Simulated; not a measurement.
Li2WO4

Input file:

```
crystal:
  lattice:
    - [4.7306892116, -2.6433474547, 0.1972605527]
    - [4.7306892116, 2.6433474547, 0.1972605527]
    - [0.1016662621, 0.0, 2.7820521429]
  atoms:
    - { symbol: Li, position: [0.3181508384, 0.3181508384, 0.2672310243] }
    - { symbol: Li, position: [0.6818491616, 0.6818491616, 0.7327689757] }
    - { symbol: W, position: [0.0, 0.0, 0.0] }
    - { symbol: O, position: [0.1132991658, 0.649055328, 0.7216090661] }
    - { symbol: O, position: [0.350944672, 0.8867008342, 0.2783909339] }
    - { symbol: O, position: [0.8867008342, 0.350944672, 0.2783909339] }
    - { symbol: O, position: [0.649055328, 0.1132991658, 0.7216090661] }
kpoints:
  mp_grid: { grid: [6, 6, 10] }
  band_path:
    path:
      - [0.0, 0.0, 0.0]
      - [0.3283977915, -0.3283977915, 0.0]
      - [0.6716022085, 0.3283977915, 0.0]
      - [0.5, 0.5, 0.0]
      - [0.5, 0.5, 0.5]
      - [0.6924351962, 0.3075648038, 0.5]
      - [0.3075648038, -0.3075648038, 0.5]
      - [0.0, 0.0, 0.5]
      - [0.5, 0.0, 0.5]
    npoints: 1
hamiltonian:
  xc: r2scan
  dispersion: rvv10
scf:
  occupations: { method: fermi_dirac, width: 0.03 }
  n_extra_bands: 5
output:
  forces: true
  stress: true
  eigenvalues: true
  write_density: true
  write_potential: true
  elf: true
  volumetric_format: npy
```

Launched as:

```sh
dft run input.yaml --threads 4 --pin off --max-ram 4608MiB --backend cpu --events-out ev --progress --plain --runs-dir out
```

Below, planes, directions and counts refer to the conventional cell (a = 9.47 Å, b = 5.29 Å, c = 2.78 Å, α = 90.00°, β = 94.48°, γ = 90.00°).

Space group C2/m; a cell that goes back to a database of computed crystals (as listed there, or changed since), not necessarily the ambient phase; started from the K2PdF4-12 prototype, which need not be the ambient phase.

Method: DFT, r2SCAN+rVV10, plane waves, PAW.

Core electrons are frozen (PAW), and the valence fields are smoothed inside the atomic spheres.

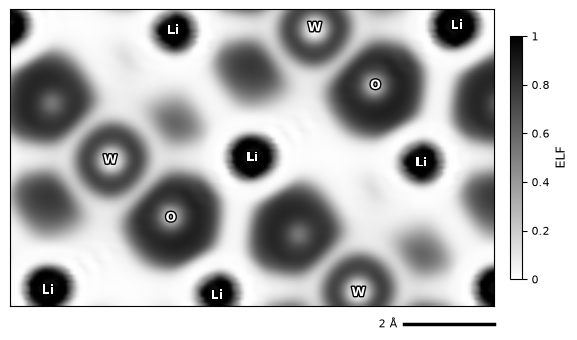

Figure 1. Electron localisation function on the (111) plane of the conventional cell.

Q: Read the bonding off the picture.

A: The section cuts through Li, W and O sites. Atoms just off the plane (O, 0.3 Å away) can leave unmarked features too. W–O (1.87 Å): the ELF peaks at about 0.80 in the valence shell of O, 0.6 Å from its nucleus, and drops to about 0.25 between the two atoms. Li–O (2.02 Å): the ELF peaks at about 0.85 in the valence shell of O, 0.6 Å from its nucleus, and falls to about 0 next to Li (a closed-shell, largely ionic contact). Li–O (2.25 Å): the ELF is about 0.40 at the midpoint: an ionic contact with no shared pair. The features right at Li and W lie inside the PAW spheres, where the map follows smoothed inner orbitals and isn't to be read closely.

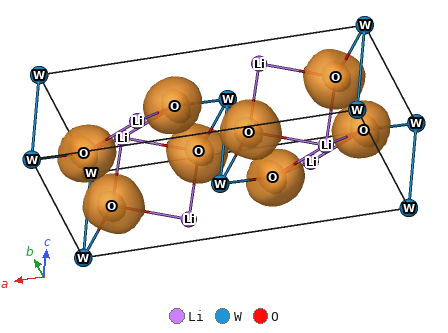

Figure 2. Isosurface of the ELF at 0.75 (orange), seen at an oblique angle. Core shells and regions of very low density are left out. Sticks mark near contacts.

Q: Identify the bonds, lone pairs and shells in this picture.

A: At this value the surface marks out eight regions wrapped around O (the valence shell of each), counted in one cell of 14 atoms. Regions shared between cells count once.

Q: Metal or insulator at this level of theory?

A: It is gapped, with a Kohn–Sham gap of 1.1 eV at the computed k-points (the band edges may lie off the mesh, which would make the gap smaller).

Time and hardware: the r2SCAN+rVV10 single point behind this (7 atoms in its input) took 13 s of wall time on 4 threads of Arm Neoverse V1, with a peak memory of 0.75 GiB. The host was shared with other jobs. The program was a development build.
